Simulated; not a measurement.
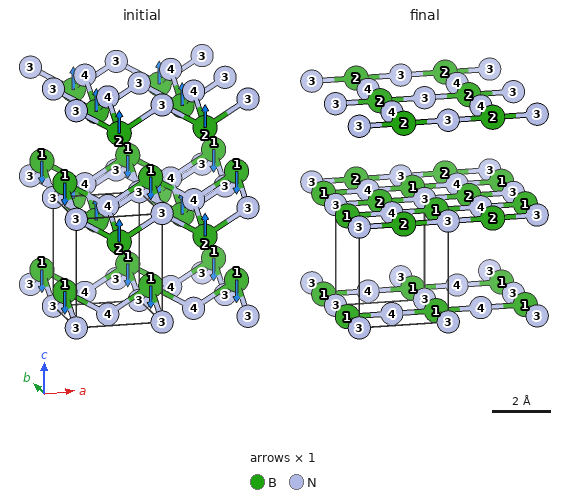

The structure of a crystal of BN (built on the litharge type) (coarse preliminary run) before (left) and after (right) a relaxation, at one scale. The blue arrows give the displacements (the part carried along by the change of the cell is left out), at their true length.

The picture is a ball-and-stick view of the cell of the calculation, repeated 2 × 2 × 2 with one cell outlined, seen slightly off an axis.

Case: litharge type (P4/nmm, No. 129).

Computed with DFT r2SCAN, scalar-relativistic, plane waves, PAW. Set-up: plane-wave cutoff 500 eV; k-point mesh 6 × 6 × 4; occupations gaussian; smearing width 0.1 eV; no spin polarisation; cell and atoms relaxed; force threshold 0.04 eV/Å; at most 70 steps.

What changed between the two?

After 7 accepted moves (8 points after the start) the energy has fallen by 1155 meV per atom. Largest force component: 4.9 eV/Å at the start, 0.00016 eV/Å at the end. Pressure: −25.60 GPa at the start and 0.01 GPa at the end. The SCF was repeated once at an unchanged geometry on a basis and grid sized afresh for the cell, which shifted the energy by less than 0.05 meV per atom at most. The largest moves relative to the cell, 0.85 Å, are those of B1 and B2. B1 goes along −c. N stays in place. The volume changes by −0.3 %, with a = b 3.096 → 3.207 Å (+3.6 %), c 3.912 → 3.632 Å (−7.2 %). Among the contacts that change: B1–B2 2.859 → 2.268 Å, B1–N3 1.800 → 1.604 Å. Bond angles that change, for instance: N3–B1–N3 118.6° → 180.0°, B1–N3–B1 118.6° → 180.0°, B1–N3–B2 105.1° → 90.0°. The space group (tolerance 0.01 Å) goes from P4/nmm (No. 129) to P4/mmm (No. 123). The run took 26 s on 1 thread of Arm Neoverse V2 (shared host), peak memory 0.37 GiB.

Limits of the set-up: the k-point mesh may be coarse for a cell with partly filled bands.
